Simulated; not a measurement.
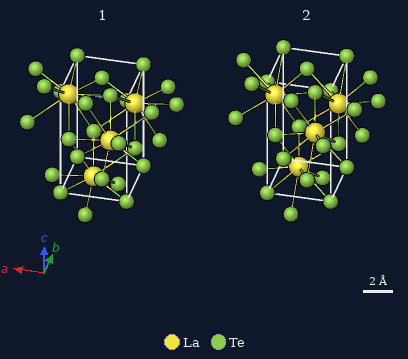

Two geometries of a crystal of LaTe2 (built on the UAs2 type), drawn at one scale. One is the start of a relaxation, the other its converged end. Style: ball-and-stick. Shown: the cell of the calculation, from a free direction.

Method: DFT PBE, scalar-relativistic, plane waves, PAW. (plane-wave cutoff 420 eV; k-point mesh 6 × 6 × 4; occupations gaussian; smearing width 0.05 eV; no spin polarisation; cell and atoms relaxed; force threshold 0.01 eV/Å; at most 60 steps)

> Which geometry has the lower energy?

Structure 2 is the relaxed one. The energy falls by 3.269 eV per cell of the calculation in 7 accepted moves (8 points after the start). The largest force component goes from 4.2 to 0.004 eV/Å. The pressure goes from 7.66 to −0.02 GPa. The SCF was repeated once at an unchanged geometry on a basis and grid sized afresh for the cell, which shifted the energy by 0.9 meV per cell of the calculation at most. The largest moves relative to the cell, 0.63 Å, are those of La atoms. Largest moves by element: La 0.63 Å, Te 0.14 Å. Cell: a = b 4.779 → 4.576 Å (−4.2 %), c 8.425 → 9.254 Å (+9.8 %). Volume +0.7 %. Some distances before and after: La–Te 2.952 → 3.412 Å, La–Te 3.740 → 3.337 Å, La–Te 3.592 → 3.347 Å. Bond angles that change, for instance: La–Te–La 108.1° → 84.2°, La–Te–La 110.2° → 123.4°, La–Te–La 140.4° → 150.4°. The space group stays P4/nmm (No. 129). Cost: 28 s on 4 threads of Intel(R) Xeon(R) 6975P-C (Granite Rapids) (shared host), peak memory 0.79 GiB.
